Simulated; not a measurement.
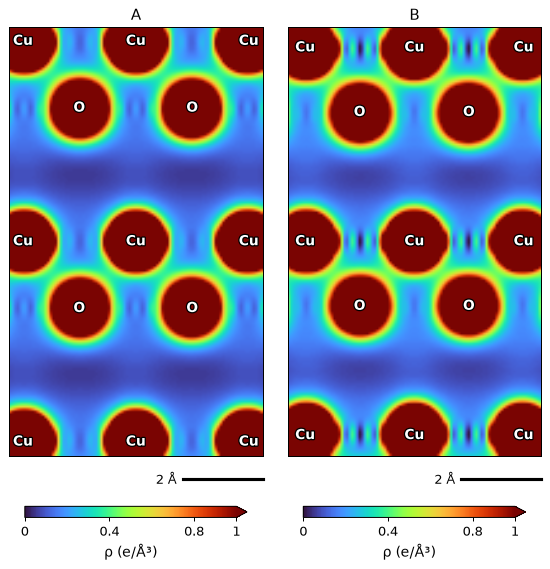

CuO. The valence charge density (pseudo) of two cells that differ in size, on the (110) plane of each (indices in the axes of the calculation cell), at one length scale and on one colour scale: A has 10.2 Å³ an atom and B 9.3.

Computed with Kohn-Sham DFT of a periodic cell, PBE, PseudoDojo standard.

**What does the compression do to the bonding and the properties?**

From the larger cell to the smaller, the shortest Cu–O contact goes from 2.19 to 2.12 Å, and the density at its midpoint from 0.38 to 0.44 e/Å³; the pressure goes from −9 to 7 GPa.

Timing: of two timed runs behind this (PBE single point; inputs of 2 atoms), the shorter needed 9.4 s of wall time and the longer 11 s, on 2 threads of Arm Neoverse V1. The hosts were shared, and the program was a development build.
